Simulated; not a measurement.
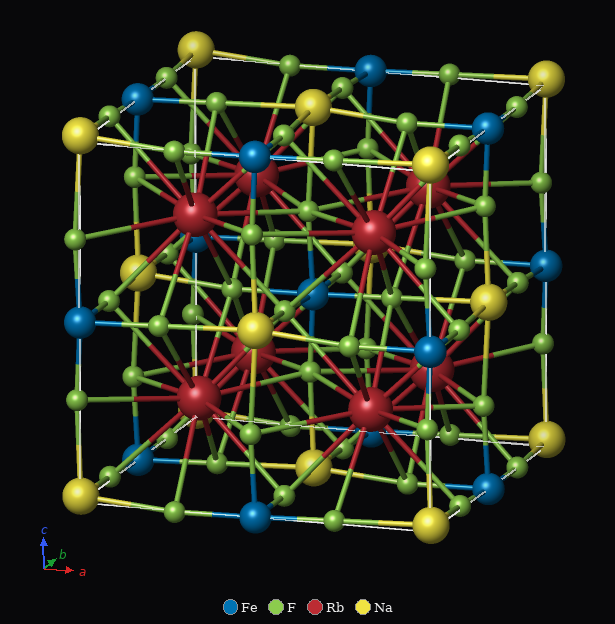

The figure gives a ball-and-stick picture of the atoms, viewed slightly off an axis. The drawn cell (a repeat of the simulation cell) is outlined; an atom on or near a face, edge or corner is repeated at each equivalent position.

Size of the cell: a = 8.39 Å, b = 8.42 Å, c = 8.50 Å, α = 90.24°, β = 90.33°, γ = 89.24°.

The composition is Rb$_{2}$NaFeF$_{6}$.

Question: Give the coordination environment of Rb.

Answer: Twelve F at about 2.9 to 3.1 Å.

Question: What extended units do the bonds make?

Answer: With all bonds counted the structure is a three-dimensional framework. Leaving out the bonds to Na and Rb, what remains is separate FeF6 groups.

Question: What structure would it have without the distortion?

Answer: It is a distorted form of a face-centred cubic structure, space group Fm-3m (No. 225) within 0.45 Å: double perovskite (elpasolite, K₂NaAlF₆ type).

About the cell: it is a known structure type with the cell strained and the atoms shaken on purpose, and it is unrelaxed. The program was used for an electronic-structure calculation on it.

Timing: the run behind this (10 atoms in its input) took 87 s of wall time on 2 threads (processor not recorded). The program was a development build.
